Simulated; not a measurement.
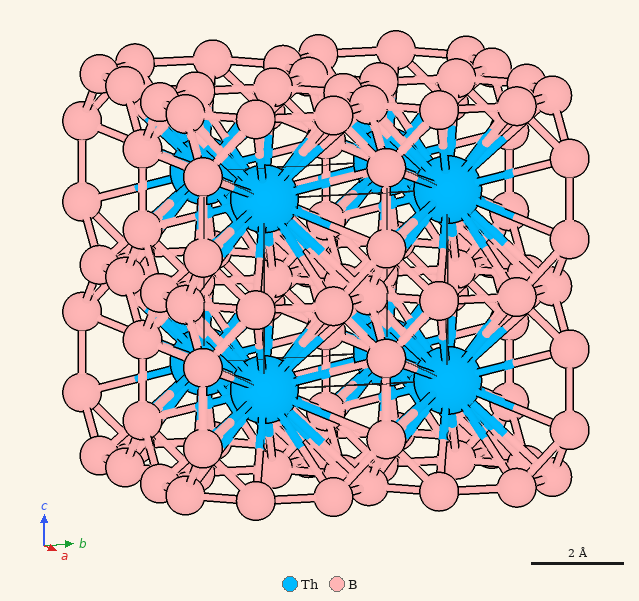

Drawn in the ball-and-stick manner and seen slightly off an axis. One conventional unit cell is framed, with atoms on its boundary repeated. Some atoms of the next cells are drawn as well.

Lattice: a = 4.22 Å, b = 4.22 Å, c = 4.22 Å, α = 90.00°, β = 90.00°, γ = 90.00°.

Connected in the drawing: B–B up to 1.95 Å, B–Th up to 3.77 Å (cut-off distances).

The composition is ThB₆.

Question: Identify the space group.

Answer: Pm-3m (No. 221), with Th on 1a and B on 6f.

Question: To which structure type does it belong?

Answer: CaB₆ type.

Question: What are the neighbours of B?

Answer: Five B and four Th (about 1.7 to 1.8 Å to B, 3.1 Å to Th).

Question: How far does the bonding extend?

Answer: The bonds build a three-dimensional framework.

The structure was taken from a structure type known for this compound. Earlier steps of the study may have refined or changed the cell and positions. It went into a calculation with the program.

At this level of theory the cell isn't at rest (stretched, at -12 GPa and force components up to 3.1 eV/Å), so its distances can differ from those at equilibrium, the more so the softer the solid.

Time and hardware: the PBEsol single point behind this (7 atoms in its input) took 0.93 s (wall time) on 8 threads (processor not recorded). Command: `dft run input.yaml --threads 8 --pin off --max-ram 12288MiB --backend cpu --events-out ev --progress --plain --runs-dir out`. The program was a development build.
